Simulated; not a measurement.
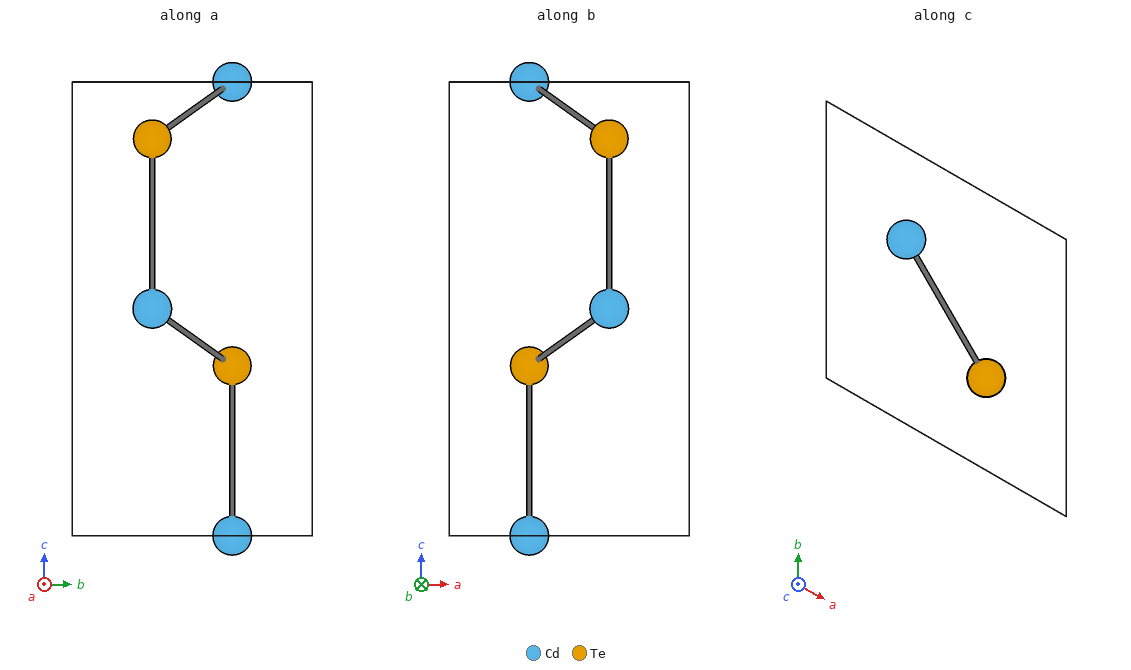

Ball-and-stick drawing of the structure, looking along the a axis, along the b axis and along the c axis. One conventional unit cell is framed, with atoms on its boundary repeated.

Lattice parameters: a = 4.5844 Å, b = 4.5844 Å, c = 7.5134 Å, α = 90.000°, β = 90.000°, γ = 120.000°.

Record the structure as a CIF in P1 with every atom of the cell.

```cif
data_structure
_symmetry_space_group_name_H-M 'P 1'
_symmetry_Int_Tables_number 1
_cell_length_a 4.5844
_cell_length_b 4.5844
_cell_length_c 7.5134
_cell_angle_alpha 90.000
_cell_angle_beta 90.000
_cell_angle_gamma 120.000
_cell_volume 136.75
loop_
_atom_site_label
_atom_site_type_symbol
_atom_site_fract_x
_atom_site_fract_y
_atom_site_fract_z
_atom_site_occupancy
Cd1 Cd 0.3333 0.6667 0.0002 1
Cd2 Cd 0.6667 0.3333 0.5002 1
Te1 Te 0.3333 0.6667 0.3748 1
Te2 Te 0.6667 0.3333 0.8748 1
```

Starting structure: a structure type filled with these elements by a generator (whether the compound takes this form wasn't checked). This is the structure after a relaxation with the program, DFT, PBEsol, plane waves, PAW.

Time and hardware: the PBEsol relaxation behind this (4 atoms in its input) took 26 s of wall time on 2 threads (processor not recorded). Command: `dft run input.yaml --threads 2 --pin off --max-ram 2211MiB --backend cpu --events-out ev --progress --plain --runs-dir out`. The program was a development build.
